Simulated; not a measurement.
# Transmission past a defect: W wire along [110], 4 atoms a period, Sn in place of one W, part 2 of 4

Aim: how much does this defect scatter, and at which energies?

DFT PBE, plane waves, PAW; relaxation of a wire's period (the session's first sound run).

So far. Step 2 (The relaxed wire): The cell's length comes to 4.256 Å with spin left out.

## 3. Bands of the perfect wire

This step: DFT PBE, plane waves, PAW; channels and complex bands of a perfect wire.

At the relaxed period the Bloch states of the perfect wire are found at each energy: those that move forward count the open channels, and those that decay describe how a disturbance dies away inside the wire itself. An energy step of 0.035 eV is under the 0.039 eV that the program asks for its thermal average at 300 K.

The input, input.yaml:

```yaml
crystal:
  lattice:
    - [8.385, 0.0, 0.0]
    - [0.0, 9.042, 0.0]
    - [0.0, 0.0, 4.2556080352]
  atoms:
    - { symbol: W, position: [0.403010829, 0.409897292, 0.0] }
    - { symbol: W, position: [0.596989171, 0.590050562, 0.0] }
    - { symbol: W, position: [0.403010829, 0.590050562, 0.5] }
    - { symbol: W, position: [0.596989171, 0.409897292, 0.5] }
kpoints:
  mp_grid: { grid: [1, 1, 19] }
scf:
  occupations: { method: fermi_dirac, width: 0.05 }
hamiltonian:
  xc: pbe
output:
  transmission:
    e_range: [-1.26, 1.26]
    de: 0.035
    kmesh: [1, 1]
    reduced_basis: true
    leads: [[0, 0]]
basis:
  ecutwfc: "350 eV"
```

Started as:

```
dft run input.yaml --threads 4 --pin off --max-ram 16384MiB --backend cpu --events-out ev --progress --plain --runs-dir out
```

Numbers of over 12 decimals in the logs are rounded to 6 here.

Log:

```text
Warning: basis.ecutwfc = 350 eV is below the records' recommended 420 eV, and the density's cutoff is lower with it unless basis.ecutrho_ratio is high enough to keep the records' density cutoff: compare with a run at a higher cutoff
[...]
Crystal: 4 atoms, lattice volume = 322.648 Å³
Basis set: ecut = 350 eV, 4779 PW (Γ)
Bands: 34, of which v1, the nominal top of the filled ones, is band 28 counted from 1 (27 counted from 0)
Symmetry: 8 space group operations
[...]
k-points: 10 of 19
[...]
SCF iter   1: F=—  HF=-41526.846212 eV  |F-HF|=—  |Δ(HF+E_count)|=         —  Δρ=6.63e-3  dr2=1.02e-1  ethr=1.77e-3  ⟨swp⟩=6.9  Hψ=1533  notcnv=0
[...]
SCF iter   8: F=-41526.864750 eV  HF=-41526.864750 eV  |F-HF|=6.34e-9  |Δ(HF+E_count)|=   7.52e-9  Δρ=1.57e-6  dr2=1.47e-8  ethr=1.79e-10  ⟨swp⟩=5.0  Hψ=966  notcnv=0
SCF 1 converged in 8 iterations: F = -41526.864750 eV  dr2 = 1.47e-8
[...]
transmission: 5 of 30 steps passed
transmission: 10 of 30 steps passed
[...]
transmission: 30 of 30 steps passed
SCF converged after 8 iterations
Free energy (F): -41526.864750 eV
[...]
Internal energy: -41526.833998 eV  (E = F + TS)
E sigma→0 (E₀):  -41526.849374 eV
Entropy (-TS):   -0.030752 eV (-7.688 meV/atom)
Fermi energy:    1.809600 eV
[...]
--- Band table (eV; the first three rows and the last of 10) ---
  k-point 0: bands = [... 24 lower, 0.6291, 0.6964, 0.7291, 0.7345, 1.4986, 2.0160, 2.6052, 2.9832, ... 2 higher]
  k-point 1: bands = [... 24 lower, 0.3931, 0.4218, 0.9816, 1.0168, 1.3578, 2.0283, 2.7343, 2.9742, ... 2 higher]
  k-point 2: bands = [... 24 lower, 0.1541, 0.3724, 1.0475, 1.2709, 1.3187, 2.0661, 2.9380, 2.9672, ... 2 higher]
  k-point 9: bands = [... 24 lower, -0.2558, 0.0561, 1.1881, 1.5763, 2.0204, 2.0376, 2.1039, 2.1153, ... 2 higher]
--- Transmission ---
  basis      : 551 plane waves across, 5 finite elements along
  points     : 1, standing for a mesh of 1 x 1
  filling    : by the input's occupations and mesh, since the crystals that have channels conduct as metals do. If one of these is a semiconductor, that mesh has misplaced its level
  energies   : 73 from -1.260000 to 1.260000 eV about the Fermi level, 0.035000 eV apart; the leads are filled to 0.000000 eV, and channels, transmission and decay are at 0.000000 eV
  crystal 0  : W4, at the sites [0, 0], period 4.2556 Å: whole cells are its period
    offset         : up to 0.0000 Å between an atom of the period and one for which it stands
    filled         : 9.3 meV under the level at which it is neutral
    channels       : 3.000000e0 a spin
    conductance    : 3.0661e14 S/m² at 300 K; may be off by some 0.0 % by where its bands' edges are placed, 0.0 % from the distance to neutral
```

It took 41 s on 4 threads of Arm Neoverse V1, shared host; peak memory 0.95 GiB.

Numbers from this step:

| Quantity | Value |
| --- | --- |
| energy at zero smearing | -41526.8494 eV |
| channels at the energy nearest the Fermi level, one spin | 3 |
| conductance of the lead as this run defines it | 3.000 G₀ |
| band gap | 0 eV |

Open channels of the lead, one spin against energy, zero at the Fermi level:

| energy (eV) | open channels of the lead, one spin |
| --- | --- |
| -1.190 | 6 |
| -1.085 | 4 |
| -1.015 | 6 |
| -0.910 | 4 |
| -0.805 | 4 |
| -0.700 | 4 |
| -0.595 | 4 |
| -0.490 | 4 |
| -0.385 | 4 |
| -0.315 | 4 |
| -0.210 | 3 |
| -0.105 | 3 |
| 0.000 | 3 |
| 0.105 | 3 |
| 0.210 | 4 |
| 0.315 | 4 |
| 0.385 | 4 |
| 0.490 | 4 |
| 0.595 | 2 |
| 0.700 | 2 |
| 0.805 | 3 |
| 0.910 | 3 |
| 1.015 | 3 |
| 1.085 | 3 |
| 1.190 | 2 |

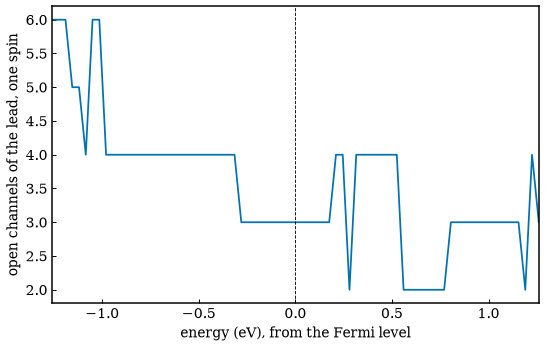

Open channels of the lead, one spin against energy.

The slowest values at each energy, most degenerate partners merged, listed up to 1.5 1/Å. Table of Im kz of the slowest decaying states by energy, zero at the Fermi level:

| energy (eV) | decay 1 (Å⁻¹) | decay 2 (Å⁻¹) | decay 3 (Å⁻¹) | decay 4 (Å⁻¹) |
| --- | --- | --- | --- | --- |
| -1.190 | 0.353 | 0.628 | 0.721 | 0.846 |
| -1.015 | 0.345 | 0.599 | 0.680 | 0.854 |
| -0.805 | 0.111 | 0.332 | 0.560 | 0.625 |
| -0.595 | 0.152 | 0.313 | 0.515 | 0.562 |
| -0.385 | 0.176 | 0.288 | 0.462 | 0.490 |
| -0.210 | 0.0594 | 0.189 | 0.261 | 0.408 |
| 0.000 | 0.0934 | 0.199 | 0.215 | 0.298 |
| 0.210 | 0.0829 | 0.100 | 0.129 | 0.203 |
| 0.385 | 0.101 | 0.173 | 0.204 | 0.212 |
| 0.595 | 0.0675 | 0.0813 | 0.200 | 0.225 |
| 0.805 | 0.109 | 0.193 | 0.251 | 0.275 |
| 1.015 | 0.0972 | 0.180 | 0.268 | 0.288 |
| 1.190 | 0.0322 | 0.143 | 0.165 | 0.176 |

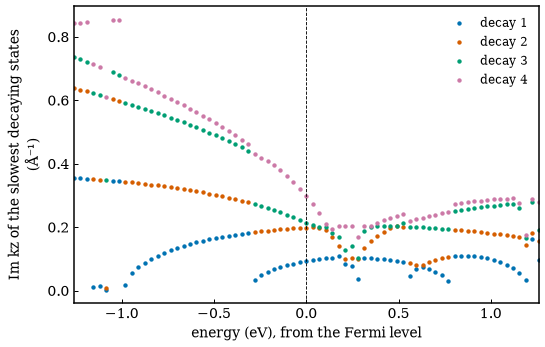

Im kz of the slowest decaying states against energy.

By hand: the program gives 3.0661 × 10^14 S/m² over the cell's cross-section of 75.82 Å² = 7.582 × 10^-19 m², so one cell conducts 2.325 × 10^-4 S. Divided by G0 = 2e²/h = 7.748 × 10^-5 S this is 3.00 G0, a resistance of 4.30 kΩ.

At the computed energy nearest the Fermi level there are 3 channels a spin, and the thermal average gives 3.00 G₀.

## 4. Relaxing the junction

This step: DFT PBE, plane waves, PAW; relaxation of a junction in a wire, ends held.

System of this step: W wire along [110], 4 atoms a period, Sn in place of one W. The cell holds 28 atoms: 27 W and 1 Sn. Cell: a = 8.385 Å, b = 9.042 Å, c = 29.789 Å, α = 90.0°, β = 90.0°, γ = 90.0°. Regions: held atoms, 16 atoms (16 W); free atoms, 12 atoms (11 W and 1 Sn). Vacuum lies along a and b. The structure's axis is c.

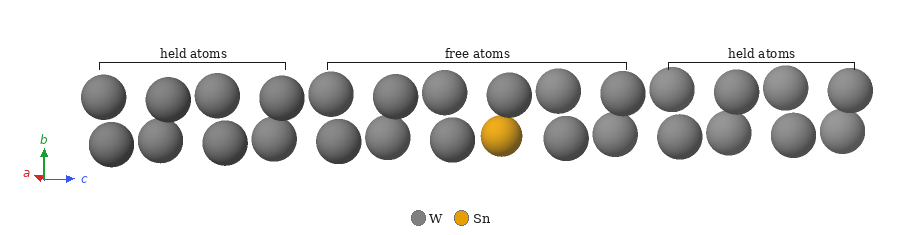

The cell of this step (tungsten grey, tin orange).

12 atoms at the defect are free to relax, while 16 stay where the perfect wire has them, so that the ends still repeat as a lead. The cutoff is set under the files' recommended one to save time.

The input, input.yaml:

```yaml
crystal:
  lattice:
    - [8.385, 0.0, 0.0]
    - [0.0, 9.042, 0.0]
    - [0.0, 0.0, 29.7892562462]
  atoms:
    - { symbol: W, position: [0.403010829, 0.409897292, 0.0] }
    - { symbol: W, position: [0.596989171, 0.590050562, 0.0] }
    - { symbol: W, position: [0.403010829, 0.590050562, 0.071428571] }
    - { symbol: W, position: [0.596989171, 0.409897292, 0.071428571] }
    - { symbol: W, position: [0.403010829, 0.409897292, 0.142857143] }
    - { symbol: W, position: [0.596989171, 0.590050562, 0.142857143] }
    - { symbol: W, position: [0.403010829, 0.590050562, 0.214285714] }
    - { symbol: W, position: [0.596989171, 0.409897292, 0.214285714] }
    - { symbol: W, position: [0.403010829, 0.409897292, 0.285714286] }
    - { symbol: W, position: [0.596989171, 0.590050562, 0.285714286] }
    - { symbol: W, position: [0.403010829, 0.590050562, 0.357142857] }
    - { symbol: W, position: [0.596989171, 0.409897292, 0.357142857] }
    - { symbol: W, position: [0.403010829, 0.409897292, 0.428571429] }
    - { symbol: W, position: [0.596989171, 0.590050562, 0.428571429] }
    - { symbol: W, position: [0.403010829, 0.590050562, 0.5] }
    - { symbol: Sn, position: [0.596989171, 0.409897292, 0.5], spin: 0.3 }
    - { symbol: W, position: [0.403010829, 0.409897292, 0.571428571] }
    - { symbol: W, position: [0.596989171, 0.590050562, 0.571428571] }
    - { symbol: W, position: [0.403010829, 0.590050562, 0.642857143] }
    - { symbol: W, position: [0.596989171, 0.409897292, 0.642857143] }
    - { symbol: W, position: [0.403010829, 0.409897292, 0.714285714] }
    - { symbol: W, position: [0.596989171, 0.590050562, 0.714285714] }
    - { symbol: W, position: [0.403010829, 0.590050562, 0.785714286] }
    - { symbol: W, position: [0.596989171, 0.409897292, 0.785714286] }
    - { symbol: W, position: [0.403010829, 0.409897292, 0.857142857] }
    - { symbol: W, position: [0.596989171, 0.590050562, 0.857142857] }
    - { symbol: W, position: [0.403010829, 0.590050562, 0.928571429] }
    - { symbol: W, position: [0.596989171, 0.409897292, 0.928571429] }
magnetization:
  spin_polarized: true
kpoints:
  mp_grid: { grid: [1, 1, 1] }
scf:
  occupations: { method: fermi_dirac, width: 0.1 }
hamiltonian:
  xc: pbe
relax:
  constraints: [{ sites: [0, 1, 2, 3, 4, 5, 6, 7, 20, 21, 22, 23, 24, 25, 26, 27] }]
  f_tol: 0.06
  max_steps: 35
basis:
  ecutwfc: "350 eV"
```

Log:

```text
[...]
Warning: crystal.symmetry: narrowed to the stabiliser of the relax constraints — unitary ops 2 → 1; lowered at sites 8, 9, 20, 21 (the operations that carried what is held of a site onto what its image site leaves free; the constrained walk keeps no symmetry that its constraints do not admit)
[...]
Crystal: 28 atoms, lattice volume = 2258.537 Å³
Basis set: ecut = 350 eV, 33581 PW (Γ), exchange–correlation on 108×120×384 points (8 copies of the dense FFT grid, shifted against one another)
Bands: 236, of which v1, the nominal top of the filled ones, is band 196 counted from 1 (195 counted from 0)
Symmetry: 1 space group operations
k-points: 1
[...]
Starting moments: Σ|m| = 0.3 μB on 1 of 28 sites
[...]
SCF iter   1: F=—  HF=-286368.452291 eV  |F-HF|=—  |Δ(HF+E_count)|=         —  Δρ=2.35e-2 (↑2.35e-2 ↓2.35e-2)  dr2=1.64e2  dr2_m=2.21e-3  M=0.101 μB ∫|m|=0.122 μB  β_m=0.30  ethr=3.10e-3  ⟨swp⟩=8.0  Hψ=1940  notcnv=0
[...]
spin=Collinear: LDOS preconditioning applied to the charge; magnetization (m = ρ↑ − ρ↓) channel mixes plain (no charge-response kernel on spin).
SCF iter   2: F=—  HF=-286335.748605 eV  |F-HF|=—  |Δ(HF+E_count)|=    3.27e1  Δρ=1.31e-2 (↑1.31e-2 ↓1.31e-2)  dr2=3.82e1  dr2_m=1.40e-3  M=0.063 μB ∫|m|=0.090 μB  β_m=0.41  ethr=3.10e-3  ⟨swp⟩=5.0  Hψ=1164  notcnv=0
[...]
SCF iter  10: F=-286327.918155 eV  HF=-286327.918156 eV  |F-HF|=1.02e-6  |Δ(HF+E_count)|=   6.89e-6  Δρ=5.51e-6 (↑5.51e-6 ↓4.77e-6)  dr2=5.22e-6  dr2_m=6.48e-8  M=0.005 μB ∫|m|=0.008 μB  ethr=6.87e-9  ⟨swp⟩=1.5  Hψ=1212  notcnv=0
WARN: the starting moments were not kept: the SCF closed with an absolute magnetisation of 8.0e-3 μB, where they sum to 0.3 μB in size (1 site). That is at most 0.1 of that sum. Measured as dr2_m measures the in/out step, that magnetisation stands 2.9e-6 eV from none, at or under the dr2_threshold of 9.0e-5 eV: it is no larger than a step whose dr2_m would equal this threshold. The system may hold no moment; this SCF [...]
SCF 1 converged in 10 iterations: F = -286327.918155 eV  dr2 = 5.22e-6
[...]
relax step   1: F+E_penalty+E_count = -286327.91815496 eV  Δ(F+E_penalty+E_count) = +0.000e0 eV  max|allowed force component| = 7.029e0 eV/Å  Δτ_max = 0.0000 Å  (10 SCF iters, dr2 threshold 9.00e-5 eV, accepted)
[...]
Starting moments: Σ|m| = 0.3 μB on 1 of 28 sites; this step starts from the density that it was given
[...]
SCF iter   7: F=-286329.531126 eV  HF=-286329.531125 eV  |F-HF|=1.06e-6  |Δ(HF+E_count)|=   1.46e-5  Δρ=6.86e-6 (↑6.74e-6 ↓6.86e-6)  dr2=6.55e-6  dr2_m=6.02e-8  M=0.001 μB ∫|m|=0.002 μB  ethr=1.50e-8  ⟨swp⟩=4.0  Hψ=1050  notcnv=0
the starting moments were not kept: the SCF closed with an absolute magnetisation of 2.0e-3 μB, where they sum to 0.3 μB in size (1 site). That is at most 0.1 of that sum. Measured as dr2_m measures the in/out step, that magnetisation stands 1.5e-7 eV from none, at or under the dr2_threshold of 1.0e-4 eV: it is no larger than a step whose dr2_m would equal this threshold.
SCF 2 converged in 7 iterations: F = -286329.531126 eV  dr2 = 6.55e-6
[...]
relax step   2: F+E_penalty+E_count = -286329.53112568 eV  Δ(F+E_penalty+E_count) = -1.613e0 eV  max|allowed force component| = 2.269e0 eV/Å  Δτ_max = 0.1949 Å  (7 SCF iters, dr2 threshold 1.00e-4 eV, accepted)
[...]
SCF iter   6: F=-286330.169367 eV  HF=-286330.169375 eV  |F-HF|=8.14e-6  |Δ(HF+E_count)|=   4.80e-5  Δρ=1.13e-5 (↑1.13e-5 ↓1.13e-5)  dr2=2.87e-5  dr2_m=6.25e-8  M=0.000 μB ∫|m|=0.001 μB  ethr=2.55e-8  ⟨swp⟩=2.0  Hψ=1340  notcnv=0
[...]
SCF 3 converged in 6 iterations: F = -286330.169367 eV  dr2 = 2.87e-5
relax step   3: F+E_penalty+E_count = -286330.16936725 eV  Δ(F+E_penalty+E_count) = -6.382e-1 eV  max|allowed force component| = 8.692e-1 eV/Å  Δτ_max = 0.1949 Å  (6 SCF iters, dr2 threshold 1.00e-4 eV, accepted)
[... from here on, the SCF cycles and remarks between the steps are left out ...]
relax step   4: F+E_penalty+E_count = -286330.40216319 eV  Δ(F+E_penalty+E_count) = -2.328e-1 eV  max|allowed force component| = 1.768e-1 eV/Å  Δτ_max = 0.1938 Å  (6 SCF iters, dr2 threshold 7.87e-5 eV, accepted)
relax step   5: F+E_penalty+E_count = -286330.46247693 eV  Δ(F+E_penalty+E_count) = -6.031e-2 eV  max|allowed force component| = 1.402e-1 eV/Å  Δτ_max = 0.1890 Å  (11 SCF iters, accepted)
relax step   6: F+E_penalty+E_count = -286330.50941776 eV  Δ(F+E_penalty+E_count) = -4.694e-2 eV  max|allowed force component| = 1.871e-1 eV/Å  Δτ_max = 0.2000 Å  (11 SCF iters, accepted)
relax step   7: F+E_penalty+E_count = -286330.54611522 eV  Δ(F+E_penalty+E_count) = -3.670e-2 eV  max|allowed force component| = 1.008e-1 eV/Å  Δτ_max = 0.1951 Å  (8 SCF iters, dr2 threshold 2.20e-5 eV, accepted)
relax step   8: F+E_penalty+E_count = -286330.56406818 eV  Δ(F+E_penalty+E_count) = -1.795e-2 eV  max|allowed force component| = 1.332e-1 eV/Å  Δτ_max = 0.1950 Å  (11 SCF iters, accepted)
relax step   9: F+E_penalty+E_count = -286330.57036820 eV  Δ(F+E_penalty+E_count) = -6.300e-3 eV  max|allowed force component| = 1.583e-1 eV/Å  Δτ_max = 0.1983 Å  (8 SCF iters, dr2 threshold 5.14e-6 eV, accepted)
relax step  10: F+E_penalty+E_count = -286330.57633353 eV  Δ(F+E_penalty+E_count) = -5.965e-3 eV  max|allowed force component| = 9.111e-2 eV/Å  Δτ_max = 0.0486 Å  (7 SCF iters, dr2 threshold 2.51e-5 eV, accepted)
relax step  11: F+E_penalty+E_count = -286330.59123911 eV  Δ(F+E_penalty+E_count) = -1.491e-2 eV  max|allowed force component| = 1.931e-1 eV/Å  Δτ_max = 0.1112 Å  (10 SCF iters, accepted)
relax step  12: F+E_penalty+E_count = -286330.64750634 eV  Δ(F+E_penalty+E_count) = -5.627e-2 eV  max|allowed force component| = 2.992e-1 eV/Å  Δτ_max = 0.2000 Å  (8 SCF iters, dr2 threshold 1.23e-5 eV, accepted)
relax step  13: F+E_penalty+E_count = -286330.72119940 eV  Δ(F+E_penalty+E_count) = -7.369e-2 eV  max|allowed force component| = 3.955e-1 eV/Å  Δτ_max = 0.1941 Å  (7 SCF iters, dr2 threshold 8.95e-5 eV, accepted)
relax step  14: F+E_penalty+E_count = -286330.82804507 eV  Δ(F+E_penalty+E_count) = -1.068e-1 eV  max|allowed force component| = 4.378e-1 eV/Å  Δτ_max = 0.1957 Å  (7 SCF iters, dr2 threshold 1.00e-4 eV, accepted)
relax step  15: F+E_penalty+E_count = -286330.86761872 eV  Δ(F+E_penalty+E_count) = -3.957e-2 eV  max|allowed force component| = 2.374e-1 eV/Å  Δτ_max = 0.1074 Å  (6 SCF iters, dr2 threshold 1.00e-4 eV, accepted)
relax step  16: F+E_penalty+E_count = -286330.88217020 eV  Δ(F+E_penalty+E_count) = -1.455e-2 eV  max|allowed force component| = 3.417e-1 eV/Å  Δτ_max = 0.1924 Å  (8 SCF iters, dr2 threshold 1.66e-5 eV, accepted)
relax step  17: F+E_penalty+E_count = -286330.89777371 eV  Δ(F+E_penalty+E_count) = -1.560e-2 eV  max|allowed force component| = 9.697e-2 eV/Å  Δτ_max = 0.0669 Å  (7 SCF iters, dr2 threshold 3.43e-5 eV, accepted)
relax step  18: F+E_penalty+E_count = -286330.89812792 eV  Δ(F+E_penalty+E_count) = -3.542e-4 eV  max|allowed force component| = 1.019e-1 eV/Å  Δτ_max = 0.1072 Å  (10 SCF iters, accepted)
relax step  19: F+E_penalty+E_count = -286330.90215309 eV  Δ(F+E_penalty+E_count) = -4.025e-3 eV  max|allowed force component| = 8.397e-2 eV/Å  Δτ_max = 0.0367 Å  (9 SCF iters, accepted)
relax step  20: F+E_penalty+E_count = -286330.90286740 eV  Δ(F+E_penalty+E_count) = -7.143e-4 eV  max|allowed force component| = 1.487e-2 eV/Å  Δτ_max = 0.0133 Å  (6 SCF iters, dr2 threshold 4.78e-6 eV, accepted)
[...]
SCF iter   4: F=-286330.902868 eV  HF=-286330.902868 eV  |F-HF|=4.37e-9  |Δ(HF+E_count)|=   6.34e-8  Δρ=2.60e-7 (↑2.60e-7 ↓2.59e-7)  dr2=1.38e-8  dr2_m=2.95e-13  M=-0.000 μB ∫|m|=0.000 μB  ethr=2.55e-11  ⟨swp⟩=4.0  Hψ=1068  notcnv=0
[...]
SCF 21 converged in 4 iterations: F = -286330.902868 eV  dr2 = 1.38e-8
relax step  21: F+E_penalty+E_count = -286330.90286802 eV  Δ(F+E_penalty+E_count) = -6.195e-7 eV  max|allowed force component| = 1.480e-2 eV/Å  Δτ_max = 0.0000 Å  (4 SCF iters, accepted)
SCF converged after 4 iterations
Magnetization: -0.0000 μB (196.0000 up, 196.0000 down)
Absolute magnetization: 0.0000 μB (∫|ρ↑−ρ↓|, with the PAW one-centre terms)
[...]
Per-site moments (μB) at R_I (Å): [(7.0271078240970445e-9, 0.949556), (-5.509478613008726e-9, 0.949556), (-1.8240586966981724e-8, 0.949556), (2.018364337898022e-8, 0.949556), (-8.362869199084958e-9, 0.949556), (2.2126311472603806e-11, 0.949556), (1.1957080676840045e-8, 0.949556), (-1.54584892362206e-8, 0.949556), (-3.93884742062355e-8, 0.948263), (-8.824603548079486e-10, 0.948263), (7.81341240850612e-8, 0.951600), (- [...]
Free energy (F): -286330.902868 eV
[...]
Internal energy: -286329.932857 eV  (E = F + TS)
E sigma→0 (E₀):  -286330.417862 eV
Entropy (-TS):   -0.970011 eV (-34.643 meV/atom)
Fermi energy:    1.730930 eV
[...]
--- Forces (eV/Å), atoms counted from 1 ---
  atom   1  W     -0.05148444    -0.01055458     0.04260309
  atom   2  W      0.01435067     0.06951931     0.01461805
  atom   3  W     -0.03772569     0.03531742    -0.04806856
  atom   4  W      0.06556386    -0.08452154     0.01710823
  atom   5  W      0.00511623     0.06809643     0.43468931
  atom   6  W      0.12295233     0.24204540    -0.15581766
  atom   7  W      0.10284371    -0.18539678     0.05626844
  atom   8  W     -0.23516158    -0.06788065     0.67994789
  atom   9  W      0.01480007     0.00163387     0.00364019
  atom  10  W      0.00781876     0.00731143    -0.00074729
  atom  11  W     -0.00419741    -0.00430589     0.00603454
  atom  12  W     -0.01273209     0.01156741    -0.00228764
  atom  13  W      0.00910206    -0.00248456     0.00608833
  atom  14  W     -0.00656441    -0.00646175     0.00876666
  atom  15  W     -0.00433679    -0.00041125    -0.01412777
  atom  16  Sn     0.00232993    -0.00235399    -0.00349909
  atom  17  W      0.00309834     0.00106673     0.00299644
  atom  18  W     -0.00232213     0.00256576     0.00253999
  atom  19  W      0.00303699    -0.00299132    -0.00370146
  atom  20  W     -0.00622541     0.00563641    -0.00137997
  atom  21  W      0.13348329    -0.04171762    -0.01989195
  atom  22  W      0.16339885    -0.12901550    -0.73708302
  atom  23  W     -0.19777543     0.08755450     0.21512582
  atom  24  W     -0.09168470     0.02441028    -0.51134145
  atom  25  W     -0.04611478    -0.04136205     0.03254725
  atom  26  W     -0.00009375     0.07418864    -0.00085030
  atom  27  W     -0.00209674     0.03048355     0.05022304
  atom  28  W      0.05073724    -0.08201174    -0.07437647
  max |Σ_I F_I| component: 1.17e-4 eV/Å
--- Relaxed structure (21 steps of the walk, 21 accepted, 0 SCFs on fresh bases) ---
  F+E_penalty+E_count = -286330.90286802 eV   max|allowed force component| = 1.480e-2 eV/Å
  atoms:
    - { symbol: W, position: [0.403010829, 0.409897, 0.0] }
    - { symbol: W, position: [0.596989171, 0.590050562, 0.0] }
    - { symbol: W, position: [0.403010829, 0.590050562, 0.071428571] }
    - { symbol: W, position: [0.596989171, 0.409897, 0.071428571] }
    - { symbol: W, position: [0.403010829, 0.409897, 0.142857143] }
    - { symbol: W, position: [0.596989171, 0.590050562, 0.142857143] }
    - { symbol: W, position: [0.403010829, 0.590050562, 0.214285714] }
    - { symbol: W, position: [0.596989171, 0.409897, 0.214285714] }
    - { symbol: W, position: [0.389304, 0.389474, 0.279650] }
    - { symbol: W, position: [0.583900, 0.560451, 0.295822] }
    - { symbol: W, position: [0.415422, 0.519223, 0.372230] }
    - { symbol: W, position: [0.598347, 0.345277, 0.348601] }
    - { symbol: W, position: [0.488717, 0.372694, 0.450153] }
    - { symbol: W, position: [0.667895, 0.530982, 0.414628] }
    - { symbol: W, position: [0.513526, 0.581857, 0.498890] }
    - { symbol: Sn, position: [0.792474, 0.401402, 0.499836] }
    - { symbol: W, position: [0.501976, 0.393301, 0.555948] }
    - { symbol: W, position: [0.688241, 0.562154, 0.580687] }
    - { symbol: W, position: [0.448206, 0.562943, 0.631384] }
    - { symbol: W, position: [0.633859, 0.390541, 0.652602] }
    - { symbol: W, position: [0.403010829, 0.409897, 0.714285714] }
    - { symbol: W, position: [0.596989171, 0.590050562, 0.714285714] }
    - { symbol: W, position: [0.403010829, 0.590050562, 0.785714286] }
    - { symbol: W, position: [0.596989171, 0.409897, 0.785714286] }
    - { symbol: W, position: [0.403010829, 0.409897, 0.857143] }
    - { symbol: W, position: [0.596989171, 0.590050562, 0.857143] }
    - { symbol: W, position: [0.403010829, 0.590050562, 0.928571429] }
    - { symbol: W, position: [0.596989171, 0.409897, 0.928571429] }
```

Run time: 6.3 min. Hardware: 4 threads; peak memory 2.5 GiB.

(Part 2 of 4 ends here.)

[Logs are printed without paths, hosts, clocks, repeated set-up lines and the standing remarks that a program may print on its own settings, such as how far it seeks lower states.]

[Hosts, paths, dates, database ids (printed as entryN), source tags and the programs' standing remarks are cut or masked in the printed files.]
